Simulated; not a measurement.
# Band-structure calculation, with input and output: AlAs

System: AlAs (P6₃mc, 8 atoms in the cell).
Method: DFT, PBE with spin-orbit coupling, plane waves, PAW.

The structure was built on a prototype by a generator. The geometry comes from this level: r2SCAN.

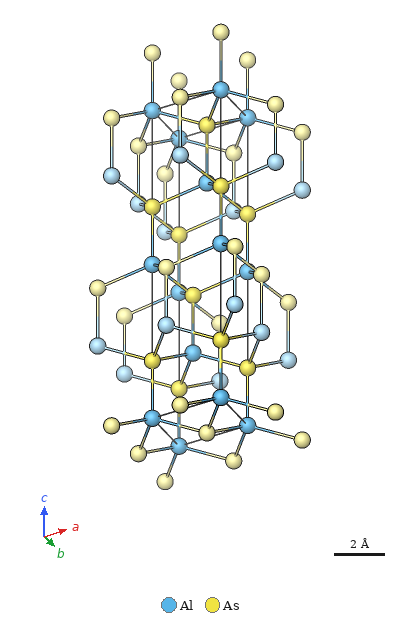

**Figure 1.** The input geometry (ball-and-stick view of the cell of the calculation, seen at an oblique angle; neighbours outside the cell are drawn fainter). An atom can appear more than once, as a periodic image. Near neighbours in the periodic cell (some may lie outside the picture): Al has 4 As at 2.46 to 2.47 Å; As has 4 Al at 2.46 to 2.47 Å.

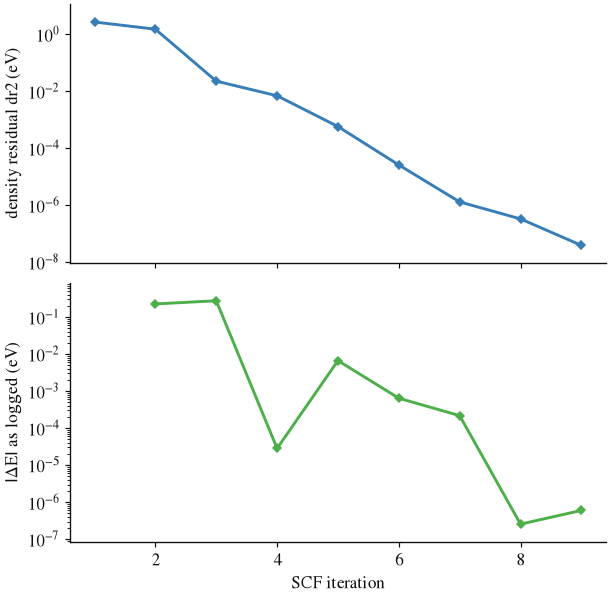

**Figure 2.** Convergence of the self-consistent field: density residual dr2 and size of the energy change against the SCF iteration. The residual falls at every step.

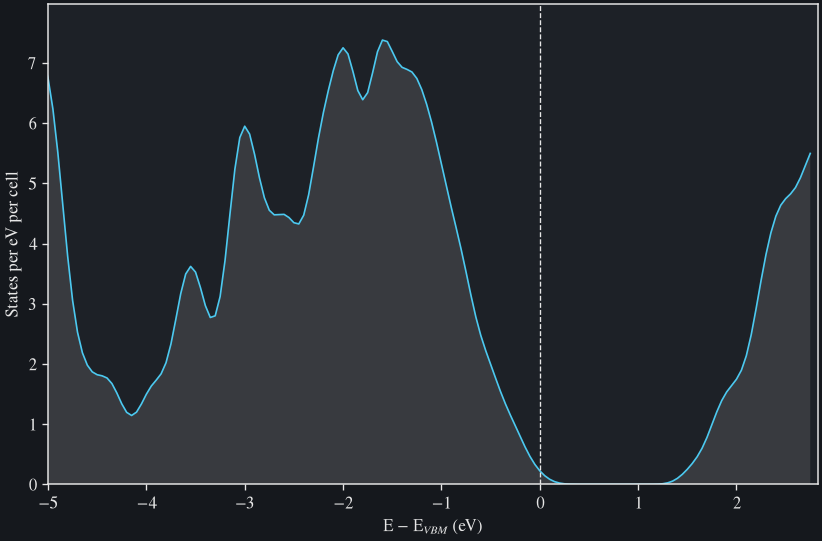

**Figure 3.** Density of states (the curve is built from the levels of the k mesh with Gaussians 0.3 eV wide, which also blur the band edges), with energies from the valence-band top. There is a gap of 1.55 eV on the k-point mesh. Small ripples come from the finite k-point mesh.

These pictures come from the run below.

### Input
```yaml
crystal:
  lattice:
    - [4.0109054708, 0.0, 0.0]
    - [-2.0054527354, 3.4735460299, 0.0]
    - [0.0, 0.0, 13.1390525208]
  atoms:
    - { symbol: Al, position: [0.0, 0.0, 9.09524e-05] }
    - { symbol: Al, position: [0.3333333333, 0.6666666667, 0.250017611] }
    - { symbol: Al, position: [0.0, 0.0, 0.5000909524] }
    - { symbol: Al, position: [0.6666666667, 0.3333333333, 0.750017611] }
    - { symbol: As, position: [0.0, 0.0, 0.1871160771] }
    - { symbol: As, position: [0.3333333333, 0.6666666667, 0.4377753597] }
    - { symbol: As, position: [0.0, 0.0, 0.6871160771] }
    - { symbol: As, position: [0.6666666667, 0.3333333333, 0.9377753597] }
kpoints:
  mp_grid: { grid: [12, 12, 2] }
  band_path:
    path:
      - [0.0, 0.0, 0.0]
      - [0.5, 0.0, 0.0]
      - [0.3333333333, 0.3333333333, 0.0]
      - [0.0, 0.0, 0.5]
      - [0.5, 0.0, 0.5]
      - [0.3333333333, 0.3333333333, 0.5]
      - [0.0, 0.473958, 0.0]
    npoints: 1
hamiltonian:
  xc: pbe
scf:
  occupations: { method: fixed }
  n_extra_bands: 12
magnetization:
  noncollinear: true
  spin_orbit: true
output:
  forces: true
  stress: true
  eigenvalues: true
```

### Output
```
scf.n_extra_bands = 12 over 72 filled bands (N_el = 72.0): the run solves 84 bands
Engine: dft, x86_64-unknown-linux-gnu
Pseudopotentials: kind: paw_fr
Pseudopotential: Al, paw_fr, valence charge 3, recommended cutoff 420 eV (normal), Al.paw#standard-fr
Pseudopotential: As, paw_fr, valence charge 15, recommended cutoff 420 eV (normal), As.paw#standard-fr
Functional definition: PBE
  parameter kappa = 0.804
  parameter beta = 0.06672455060314922
  exchange = pbe_x(kappa = kappa, mu = beta*pi^2/3)
  correlation = pbe_c(beta = beta)
non-collinear run that drives no moment, with spin-orbit: no starting moment large enough to seed its density (crystal.atoms[].spin), no starting occupations that ask for one, no magnetisation constraint and no magnetic field, so the semilocal B_xc is pinned to zero
Crystal: 8 atoms, lattice volume = 183.054 Å³
Basis set: ecut = 420 eV, 3607 PW (Γ), exchange–correlation on 54×54×180 points (8 copies of the dense FFT grid, shifted against one another)
Bands: 84, of which v1, the nominal top of the filled ones, is band 72 counted from 1 (71 counted from 0)
Symmetry: 12 space group operations + 12 with time reversal
Magnetic group: BNS 186.204 (UNI 1434), of the structure as read, at distance tolerance 5.7e-5 Å
k-points: 38 of 288
Projection manifold: j_resolved (fully-relativistic pseudo-atomic orbitals)
Non-local potential: Al, projectors of the file, l = 0: 2, l = 1: 4, l = 2: 2
Non-local potential: As, projectors of the file, l = 0: 2, l = 1: 4, l = 2: 6, l = 3: 2
PAW form: soft (Blöchl's): semilocal exchange-correlation on the pseudo side does not see the compensation charge
PAW one-centre angular grid: Al, 110 points (default); XC on 64 Gauss nodes
PAW one-centre angular grid: As, 590 points (default); XC on 64 Gauss nodes
Initial density: superposition of atomic densities (chi_scale 0.1, normalization cell, long waves kept (reshape's long-wave potential 0.00 eV rms))
Initial wavefunctions: pseudopotential atomic-orbital guess
Functional: x = pbe(κ = 0.804, μ = 0.2195149727645171), c = pbe(β = 0.06672455060314922)
SCF iter   1: F=—  HF=-21579.421114 eV  |F-HF|=—  |Δ(HF+E_count)|=         —  Δρ=3.61e-2  dr2=2.68e0  dr2_m=0.00e0 (ungated)  ethr=3.10e-3  |M|=0.00e0 ∫|m|=0.00e0 μB  |m|>n=0.0e0 m-floor=0.0e0 τ_xc=0.0e0  β_m=0.30  ⟨swp⟩=5.0  Hψ=14283  notcnv=0  defer=268
preconditioner: auto → Resta (q_TF=auto, 2.335 Å⁻¹)  ε∞=4.6  [insulator: Δε(μ)=1.880 eV  Ē_g=8.210 eV  n_scr=50 (ndim 8)  ℏωp=15.5 eV  f_vac=0.000  ε∞_Penn≈4.6]
spin=Noncollinear: Resta preconditioning applied to the charge; magnetization (m_x, m_y, m_z) channels mix plain (no charge-response kernel on spin).
SCF iter   2: F=—  HF=-21579.196514 eV  |F-HF|=—  |Δ(HF+E_count)|=   2.25e-1  Δρ=2.74e-2  dr2=1.50e0  dr2_m=0.00e0 (ungated)  ethr=3.10e-3  |M|=0.00e0 ∫|m|=0.00e0 μB  |m|>n=0.0e0 m-floor=0.0e0 τ_xc=0.0e0  β_m=0.65  ⟨swp⟩=1.0  Hψ=3686  notcnv=0  defer=228
SCF iter   3: F=—  HF=-21578.922652 eV  |F-HF|=—  |Δ(HF+E_count)|=   2.74e-1  Δρ=3.28e-3  dr2=2.25e-2  dr2_m=0.00e0 (ungated)  ethr=2.09e-3  |M|=0.00e0 ∫|m|=0.00e0 μB  |m|>n=0.0e0 m-floor=0.0e0 τ_xc=0.0e0  β_m=0.61  ⟨swp⟩=2.0  Hψ=4102  notcnv=0  defer=298
SCF iter   4: F=—  HF=-21578.922680 eV  |F-HF|=—  |Δ(HF+E_count)|=   2.83e-5  Δρ=1.85e-3  dr2=6.88e-3  dr2_m=0.00e0 (ungated)  ethr=3.12e-5  |M|=0.00e0 ∫|m|=0.00e0 μB  |m|>n=0.0e0 m-floor=0.0e0 τ_xc=0.0e0  β_m=0.80  ⟨swp⟩=2.6  Hψ=5930  notcnv=0  defer=303
SCF iter   5: F=—  HF=-21578.929333 eV  |F-HF|=—  |Δ(HF+E_count)|=   6.65e-3  Δρ=4.27e-4  dr2=5.72e-4  dr2_m=0.00e0 (ungated)  ethr=9.55e-6  |M|=0.00e0 ∫|m|=0.00e0 μB  |m|>n=0.0e0 m-floor=0.0e0 τ_xc=0.0e0  β_m=0.90  ⟨swp⟩=3.0  Hψ=4371  notcnv=0  defer=303
SCF iter   6: F=—  HF=-21578.929974 eV  |F-HF|=—  |Δ(HF+E_count)|=   6.41e-4  Δρ=1.04e-4  dr2=2.56e-5  dr2_m=0.00e0 (ungated)  ethr=7.94e-7  |M|=0.00e0 ∫|m|=0.00e0 μB  |m|>n=0.0e0 m-floor=0.0e0 τ_xc=0.0e0  β_m=0.95  ⟨swp⟩=2.0  Hψ=4343  notcnv=0  defer=303
SCF iter   7: F=—  HF=-21578.930191 eV  |F-HF|=—  |Δ(HF+E_count)|=   2.17e-4  Δρ=2.17e-5  dr2=1.29e-6  dr2_m=0.00e0 (ungated)  ethr=3.56e-8  |M|=0.00e0 ∫|m|=0.00e0 μB  |m|>n=0.0e0 m-floor=0.0e0 τ_xc=0.0e0  β_m=0.81  ⟨swp⟩=2.0  Hψ=5963  notcnv=0  defer=277
SCF iter   8: F=—  HF=-21578.930191 eV  |F-HF|=—  |Δ(HF+E_count)|=   2.56e-7  Δρ=1.17e-5  dr2=3.27e-7  dr2_m=0.00e0 (ungated)  ethr=1.80e-9  |M|=0.00e0 ∫|m|=0.00e0 μB  |m|>n=0.0e0 m-floor=0.0e0 τ_xc=0.0e0  β_m=0.88  ⟨swp⟩=2.0  Hψ=5710  notcnv=0  defer=279
SCF iter   9: F=-21578.930192 eV  HF=-21578.930192 eV  |F-HF|=5.92e-8  |Δ(HF+E_count)|=   6.00e-7  Δρ=3.38e-6  dr2=3.84e-8  dr2_m=0.00e0 (ungated)  ethr=1.39e-10  |M|=0.00e0 ∫|m|=0.00e0 μB  |m|>n=0.0e0 m-floor=0.0e0 τ_xc=0.0e0  ⟨swp⟩=13.4  Hψ=14888  notcnv=0
SCF 1 converged in 9 iterations: F = -21578.930192 eV  dr2 = 3.84e-8
  greatest PAW one-centre occupation: 0.999 electrons in one spin orbital (limit 2), on the As atom at site 7 (counted from 0), in its partial waves of l = 2
NSCF: frozen V_eff on 7 k-points
SCF converged after 9 iterations
Magnetization: |M| = 0.0000 μB,  M = (+0.0000, +0.0000, +0.0000) μB
Absolute magnetization: 0.0000 μB (∫|m|)
  site 0: m = (+0.0000, +0.0000, +0.0000) μB, |m| = 0.0000 μB  (R = 1.01 Å)
  site 1: m = (+0.0000, +0.0000, +0.0000) μB, |m| = 0.0000 μB  (R = 1.01 Å)
  site 2: m = (+0.0000, +0.0000, +0.0000) μB, |m| = 0.0000 μB  (R = 1.01 Å)
  site 3: m = (+0.0000, +0.0000, +0.0000) μB, |m| = 0.0000 μB  (R = 1.01 Å)
  site 4: m = (+0.0000, +0.0000, +0.0000) μB, |m| = 0.0000 μB  (R = 1.01 Å)
  site 5: m = (+0.0000, +0.0000, +0.0000) μB, |m| = 0.0000 μB  (R = 1.01 Å)
  site 6: m = (+0.0000, +0.0000, +0.0000) μB, |m| = 0.0000 μB  (R = 1.01 Å)
  site 7: m = (+0.0000, +0.0000, +0.0000) μB, |m| = 0.0000 μB  (R = 1.01 Å)
Free energy (F): -21578.930192 eV
Harris-Foulkes:  -21578.930192 eV  (|F-HF|=5.92e-8)
Internal energy: -21578.930192 eV  (E = F + TS)
E sigma→0 (E₀):  -21578.930192 eV
Fermi energy:    6.413701 eV
--- Per-component energies (eV) ---
  E_band       = -1071.532356
  E_kinetic    = 506.289368
  E_local      = -8486.503718  (includes V_loc(G=0)·N_el)
  E_nonlocal   = -2638.638838
  E_hartree    = 4535.726217
  E_xc         = -475.992964
  E_vxc        = -433.226622  (∫ρ·V_xc dr)
  E_paw        = -9213.929207  (= ΣΔE_a)
  E_vpaw       = 909.093540  (= ΣTr[D̂ρ^β])
  E_aug_tail   = 0.000025  (compensation charges beyond the density's cutoff)
  E_ewald      = -5805.881075
  E_smearing   = -0.000000  (= −TS)
  E_closure    = -0.000000  (closes the sum)
  Σ components = -21578.930192   (vs F -21578.930192, Δ=0.00e0)
--- Forces (eV/Å), atoms counted from 1 ---
  atom   1  Al     0.00000000     0.00000000    -0.00259559
  atom   2  Al     0.00000000     0.00000000     0.00189176
  atom   3  Al     0.00000000    -0.00000000    -0.00259559
  atom   4  Al     0.00000000    -0.00000000     0.00189176
  atom   5  As     0.00000000    -0.00000000     0.00188997
  atom   6  As     0.00000000     0.00000000    -0.00120577
  atom   7  As     0.00000000     0.00000000     0.00188997
  atom   8  As     0.00000000    -0.00000000    -0.00120577
  max |Σ_I F_I| component: 3.93e-5 eV/Å
--- Stress (GPa, compression-positive) ---
        1.845911       0.000000       0.000000
        0.000000       1.845911       0.000000
        0.000000       0.000000       1.880028
  P = ⅓ Tr σ = 1.8573 GPa (18.573 kbar)
--- Band table (eV; the first three rows and the last of 38) ---
  k-point 0: bands = ["-28.5318", "-28.5318", "-28.5318", "-28.5318", "-28.5307", "-28.5307", "-28.5307", "-28.5307", "-28.5216", "-28.5216", "-28.5215", "-28.5215", "-28.5205", "-28.5205", "-28.5205", "-28.5205", "-27.8087", "-27.8087", "-27.8087", "-27.8087", "-27.8024", "-27.8024", "-27.8024", "-27.8024", "-27.8024", "-27.8024", "-27.8024", "-27.8024", "-27.7986", "-27.7986", "-27.7986", "-27.7986", "-27.7923", "-27.7923", "-27.7922", "-27.7922", "-27.7921", "-27.7921", "-27.7921", "-27.7921", "-5.5500", "-5.5500", "-4.9827", "-4.9827", "-4.9784", "-4.9784", "-4.1540", "-4.1540", "0.7393", "0.7393", "2.8752", "2.8752", "2.9011", "2.9011", "5.3361", "5.3361", "5.5072", "5.5072", "5.6834", "5.6834", "5.7583", "5.7583", "5.8615", "5.8615", "5.9418", "5.9418", "6.0893", "6.0893", "6.3746", "6.3746", "6.4137", "6.4137", "8.2514", "8.2514", "8.3149", "8.3149", "8.7277", "8.7277", "9.0573", "9.0573", "10.4398", "10.4398", "10.4582", "10.4582"]
  k-point 1: bands = ["-28.5318", "-28.5318", "-28.5318", "-28.5318", "-28.5307", "-28.5307", "-28.5307", "-28.5307", "-28.5216", "-28.5216", "-28.5216", "-28.5216", "-28.5205", "-28.5205", "-28.5205", "-28.5205", "-27.8087", "-27.8087", "-27.8087", "-27.8087", "-27.8024", "-27.8024", "-27.8024", "-27.8024", "-27.8024", "-27.8024", "-27.8024", "-27.8024", "-27.7986", "-27.7986", "-27.7986", "-27.7986", "-27.7922", "-27.7922", "-27.7922", "-27.7922", "-27.7921", "-27.7921", "-27.7921", "-27.7921", "-5.3990", "-5.3990", "-5.3990", "-5.3990", "-4.4410", "-4.4410", "-4.4410", "-4.4410", "1.3636", "1.3636", "1.3636", "1.3636", "4.8179", "4.8179", "4.8179", "4.8179", "5.4397", "5.4397", "5.4397", "5.4397", "5.6132", "5.6132", "5.6132", "5.6132", "6.0603", "6.0603", "6.0603", "6.0603", "6.2469", "6.2469", "6.2469", "6.2469", "8.4162", "8.4162", "8.4162", "8.4162", "9.1683", "9.1683", "9.1683", "9.1683", "10.6088", "10.6088", "10.6088", "10.6088"]
  k-point 2: bands = ["-28.5318", "-28.5318", "-28.5317", "-28.5317", "-28.5306", "-28.5306", "-28.5306", "-28.5306", "-28.5216", "-28.5216", "-28.5215", "-28.5215", "-28.5205", "-28.5205", "-28.5205", "-28.5205", "-27.8087", "-27.8087", "-27.8087", "-27.8087", "-27.8024", "-27.8024", "-27.8024", "-27.8024", "-27.8024", "-27.8024", "-27.8024", "-27.8024", "-27.7986", "-27.7986", "-27.7985", "-27.7985", "-27.7923", "-27.7923", "-27.7922", "-27.7922", "-27.7921", "-27.7921", "-27.7921", "-27.7921", "-5.4898", "-5.4898", "-4.9278", "-4.9278", "-4.9235", "-4.9235", "-4.1111", "-4.1108", "0.7871", "0.7973", "2.8471", "2.8628", "2.8740", "2.8907", "4.8542", "4.8919", "5.2557", "5.2761", "5.3331", "5.3476", "5.3799", "5.4221", "5.6442", "5.6446", "5.7148", "5.7188", "5.7731", "5.7832", "6.1503", "6.1506", "6.3245", "6.3251", "8.7290", "8.7508", "8.8179", "8.8239", "9.1567", "9.1829", "9.4772", "9.5023", "10.3505", "10.3518", "10.5626", "10.5711"]
  k-point 37: bands = ["-28.5316", "-28.5316", "-28.5316", "-28.5316", "-28.5302", "-28.5302", "-28.5300", "-28.5300", "-28.5214", "-28.5214", "-28.5214", "-28.5214", "-28.5201", "-28.5201", "-28.5199", "-28.5199", "-27.8083", "-27.8083", "-27.8081", "-27.8081", "-27.8026", "-27.8026", "-27.8024", "-27.8024", "-27.8018", "-27.8018", "-27.8017", "-27.8017", "-27.7982", "-27.7982", "-27.7979", "-27.7979", "-27.7924", "-27.7924", "-27.7923", "-27.7923", "-27.7914", "-27.7914", "-27.7913", "-27.7913", "-3.7511", "-3.7511", "-3.7500", "-3.7500", "-3.7384", "-3.7384", "-3.7368", "-3.7368", "1.1787", "1.1787", "1.2073", "1.2073", "1.2398", "1.2398", "1.2661", "1.2661", "2.6905", "2.6905", "2.7007", "2.7007", "3.2003", "3.2003", "3.2050", "3.2050", "4.3653", "4.3653", "4.3843", "4.3843", "4.6275", "4.6275", "4.6533", "4.6533", "8.7620", "8.7620", "8.7658", "8.7658", "10.2608", "10.2608", "10.2769", "10.2769", "11.3993", "11.3993", "11.4117", "11.4117"]
```

### Summary

| quantity | value |
| --- | --- |
| outcome | converged |
| space group (tolerance 0.01 Å) | P6₃mc (186) |
| electrons treated | 72 |
| free energy | −21578.9302 eV |
| Fermi energy | 6.414 eV |
| gap on the k-point mesh | 1.55 eV |
| net moment of the cell | 0.00 μB |
| integrated absolute moment | 0.00 μB |
| pressure | 1.86 GPa |
| largest force (length of the vector) | 0.003 eV/Å |
| hardware | 1 × NVIDIA H100 80GB HBM3, 2 threads of AMD EPYC (Zen 3), 1656 GiB of memory available, shared host |
| wall time | 14 s (CPU time 12 s) |
| peak memory | 1.2 GiB |
